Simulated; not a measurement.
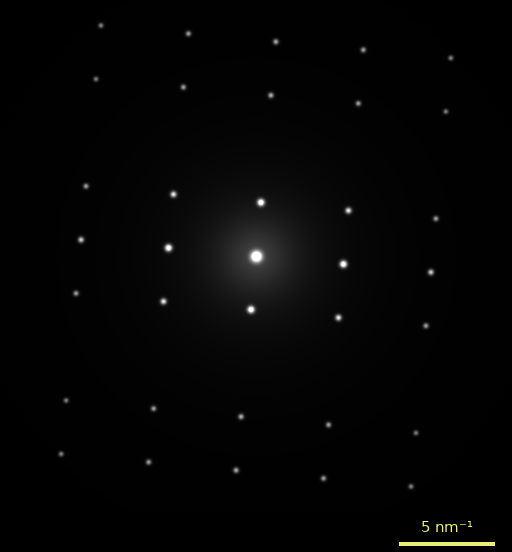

Computed electron diffraction pattern, 80 kV, single scattering only, B = 0.3 Å².

It belongs to Ta, space group Fd-3m (No. 227), a = 6.106 Å. Structure: the input geometry of an electronic-structure calculation (not necessarily at equilibrium); the starting structure was generated, so it need not be a known form of this composition.

```
Ta
1.0
     6.10591    0.00000    0.00000
     0.00000    6.10591    0.00000
     0.00000    0.00000    6.10591
Ta
8
Cartesian
  4.5794 4.5794 4.5794
  0.0000 3.0530 0.0000
  4.5794 1.5265 1.5265
  0.0000 0.0000 3.0530
  1.5265 4.5794 1.5265
  3.0530 3.0530 3.0530
  1.5265 1.5265 4.5794
  3.0530 0.0000 0.0000
```

Measure the pattern against the scale bar and name the zone.

Answer. The spots form a rectangular net whose two shortest vectors correspond to d = 3.53 Å and 2.16 Å, 90.0° apart. They index as -1 1 1 and 0 -2 2, so the zone axis is [211] (or an equivalent direction of <211>).

Which reflections of this zone are missing, and why?

Answer. The lattice centring (F) removes all reflections that break h + k = 2n, h + l = 2n; a glide plane extinguishes reflections such as 2 -4 0, 2 0 -4; reflections such as 2 -2 -2, 2 -6 2, 2 2 -6 are allowed by the space group but vanish because the atoms sit on special positions. In a thicker crystal double diffraction can put intensity into those places emptied by glide planes or screw axes that lie on the net of the visible spots, but never into those emptied by centring.

List the strongest reflections.

Answer. Strongest reflections with d > 0.80 Å, one of each family (|F|² from tabulated Gaussian fits of the electron scattering factors, times a small damping for the curvature of the Ewald sphere):

```csv
hkl,d (Å),I (strongest = 100)
1 -1 -1,3.525,100
0 2 -2,2.159,98
1 1 -3,1.841,37
0 4 -4,1.079,23
3 -3 -3,1.175,14
4 -4 -4,0.881,13
```

Run time: the run behind this (2 atoms in its input) needed 8.8 s of wall time on one thread of Intel Xeon Platinum 8259CL (Skylake/Cascade Lake). Launch command: `dft run input.yaml --threads 1 --pin off --max-ram 3584MiB --backend cpu --events-out ev --progress --plain --runs-dir out`. The host was shared, and the program was a development build.
